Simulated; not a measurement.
```xyz
12
Lattice="5.9053 0.0000 0.0000 0.0000 5.9053 0.0000 0.0000 0.0000 5.9053" Properties=species:S:1:pos:R:3 pbc="T T T"
Eu    0.0000    0.0000    0.0000
Eu    2.9526    2.9526    0.0000
Eu    2.9526    0.0000    2.9526
Eu    0.0000    2.9526    2.9526
F     1.4763    1.4763    1.4763
F     4.4290    4.4290    1.4763
F     4.4290    1.4763    4.4290
F     1.4763    4.4290    4.4290
F     4.4290    1.4763    1.4763
F     1.4763    4.4290    1.4763
F     1.4763    1.4763    4.4290
F     4.4290    4.4290    4.4290
```

Space group Fm-3m; a generated structure, not necessarily the stable one; built by placing these elements on a known structure type; Hubbard U of 6 eV on Eu f only; spin-polarised.

All numbers below come from DFT PBE+U, scalar-relativistic, plane waves, PAW.

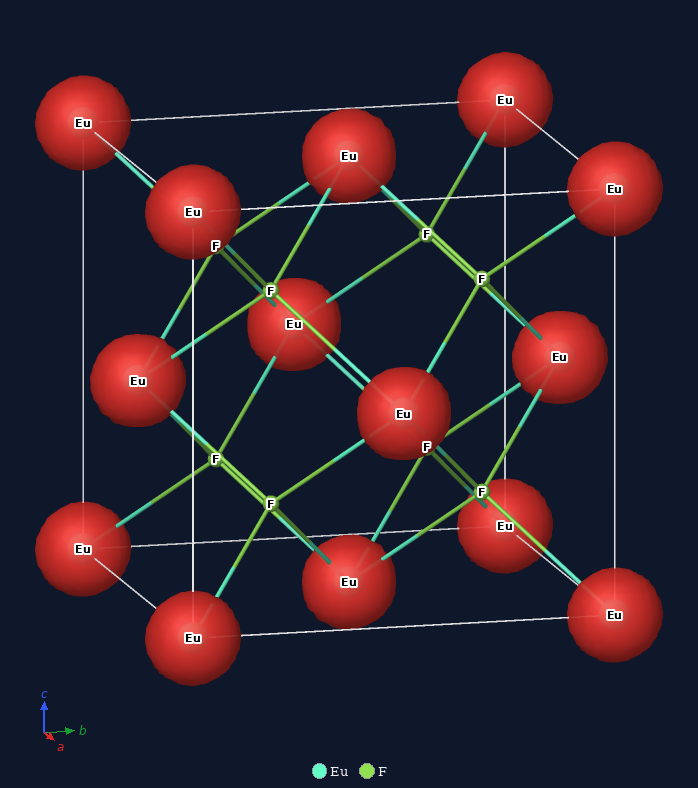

EuF$_{2}$. Isosurfaces of the magnetisation density (up minus down) at +1.5 (red) and −1.5 e/Å³ (blue), seen slightly off an axis. Sticks mark near contacts.

Question: Where is the spin, and how is it ordered?

Answer: The largest spin moments sit on Eu: +6.8 μB (×4) in one cell of 12 atoms: parallel main moments, as the calculation's own cell holds one site of this kind. The cell of the calculation (3 atoms) carries 7.0 μB of net spin moment. Only one sign reaches the isovalue.

Run time: the PBE+U cell relaxation behind this (3 atoms in its input) took 5 s on 8 threads of Arm Neoverse V1, with a peak memory of 0.43 GiB. The command was `dft run input.yaml --threads 8 --pin off --max-ram 14336MiB --backend cpu --events-out ev --progress --plain --runs-dir out`. The host was shared, and the program was a development build.
